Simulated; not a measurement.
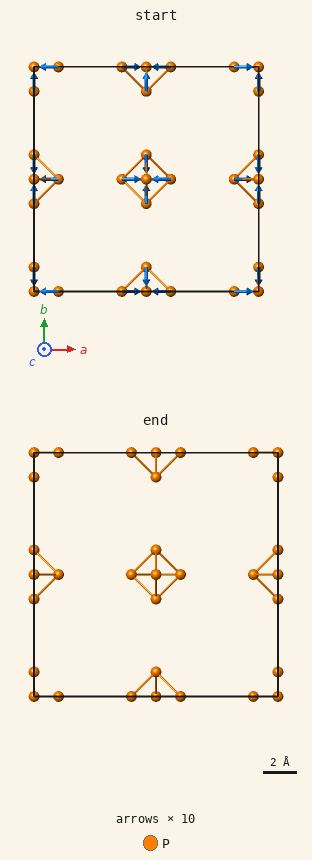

The structure of solid P (a generated structure, set up in I4_1/amd) before (top) and after (bottom) a relaxation, at one scale. The blue arrows give the displacements (the part carried along by the change of the cell is left out), magnified 10 times.

The picture is a ball-and-stick view of the conventional cell (2 times the calculation's cell), seen along the c axis. Lengths and directions refer to the drawn axes.

Computed with an electronic-structure code, DFT PBE, scalar-relativistic, plane waves, PAW.

Input file:
```yaml
crystal:
  lattice:
    - [-6.9198474338, 6.9198474338, 2.1794082979]
    - [6.9198474338, -6.9198474338, 2.1794082979]
    - [6.9198474338, 6.9198474338, -2.1794082979]
  atoms:
    - { symbol: P, position: [0.9874530517, 0.0961329994, 0.8913200523] }
    - { symbol: P, position: [0.8461329994, 0.4548129471, 0.6086799477] }
    - { symbol: P, position: [0.8461329994, 0.2374530517, 0.3913200523] }
    - { symbol: P, position: [0.7625469483, 0.1538670006, 0.6086799477] }
    - { symbol: P, position: [0.5451870529, 0.1538670006, 0.3913200523] }
    - { symbol: P, position: [0.2048129471, 0.0961329994, 0.1086799477] }
    - { symbol: P, position: [0.9038670006, 0.7951870529, 0.8913200523] }
    - { symbol: P, position: [0.9038670006, 0.0125469483, 0.1086799477] }
    - { symbol: P, position: [0.5, 0.5, 0.0] }
    - { symbol: P, position: [0.25, 0.75, 0.5] }
basis:
  ecutwfc: 420
kpoints:
  mp_grid: { grid: [10, 10, 10] }
hamiltonian:
  xc: pbe
scf:
  occupations: { method: gaussian, width: 0.1 }
output:
  forces: true
  stress: true
  eigenvalues: true
relax:
  adjacent_minimum: "off"
  f_tol: 0.01
  max_steps: 80
  cell: { stress_tol: 0.05 }
```

Command:
```bash
dft run input.yaml --threads 1 --pin off --max-ram 2560MiB --backend cpu --events-out ev --progress --plain --runs-dir out
```

Summarise the run.

Answer. After 7 accepted moves (10 points after the start) the energy has fallen by 5.4 meV per atom. The largest force component goes from 0.15 to 0.0054 eV/Å. The pressure goes from 0.50 to 0.01 GPa. The line search rejected the trial step at point 7 of the run, counted from 0. The SCF was repeated twice at an unchanged geometry on a basis and grid sized afresh for the cell, which shifted the energy by 0.8 meV per atom at most. The largest moves relative to the cell, 0.12 Å, are those of 8 atoms (P1, P2, P3, P4 and others). P4 goes along [0 −2 1]. Cell: a = b 13.840 → 15.033 Å (+8.6 %), c 4.359 → 4.351 Å (−0.2 %). Volume +17.8 %. Some distances before and after: P1–P9 2.315 → 2.330 Å. The space group stays I4_1/amd (No. 141). The run took 18 min on 1 thread of Arm Neoverse V2 (shared host), peak memory 1.5 GiB.
